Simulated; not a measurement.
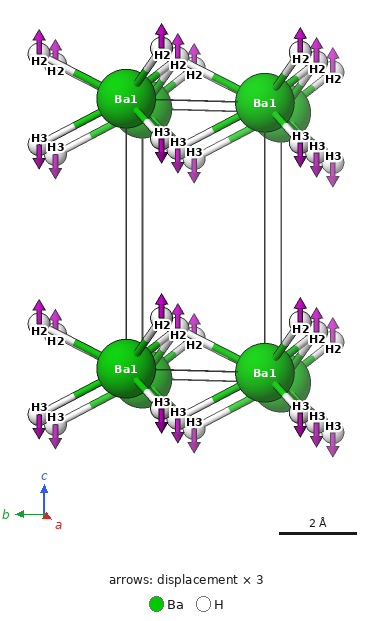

A relaxation of crystalline BaH₂ (built on the MoS2-187 type type). The starting structure is drawn; purple arrows show the displacements (the part carried along by the change of the cell is left out), 3 times their true length.

Style: ball-and-stick. Shown: the cell of the calculation, from a free direction.

Method: DFT, r2SCAN+rVV10, plane waves, PAW. Set-up: plane-wave cutoff 500 eV; k-point mesh 6 × 6 × 4; occupations fermi dirac; smearing width 0.03 eV; no spin polarisation; cell and atoms relaxed; force threshold 0.01 eV/Å; at most 120 steps.

Atoms of which element are displaced furthest, and by how much?

Answer. Hydrogen: up to 0.22 Å, against 0.00 Å for barium.

Describe the change and its energy.

Answer. The largest moves relative to the cell, 0.22 Å, are those of H2 and H3. H2 goes along +c. Ba stays in place. The drawn cell changes as follows: a = b 3.958 → 3.990 Å (+0.8 %), c 7.062 → 5.919 Å (−16.2 %); the volume changes by −14.8 %. Some distances before and after: Ba1–H2 2.572 → 2.603 Å. The space group stays P-6m2 (No. 187). The energy falls by 7.9 meV per atom in 9 accepted moves (10 points after the start). Largest force component: 0.11 eV/Å at the start, 0.00044 eV/Å at the end. Pressure: 0.52 GPa at the start and 0.00 GPa at the end. The SCF was repeated once at an unchanged geometry on a basis and grid sized afresh for the cell, which shifted the energy by 0.1 meV per atom at most.

Timing: the r2SCAN+rVV10 relaxation behind this (3 atoms in its input) took 66 s on 2 threads of Arm Neoverse V1, with a peak memory of 0.68 GiB. The command was `dft run input.yaml --threads 2 --pin off --max-ram 2211MiB --backend cpu --events-out ev --progress --plain --runs-dir out`. The host was shared, so the time is rough. The program was a development build.
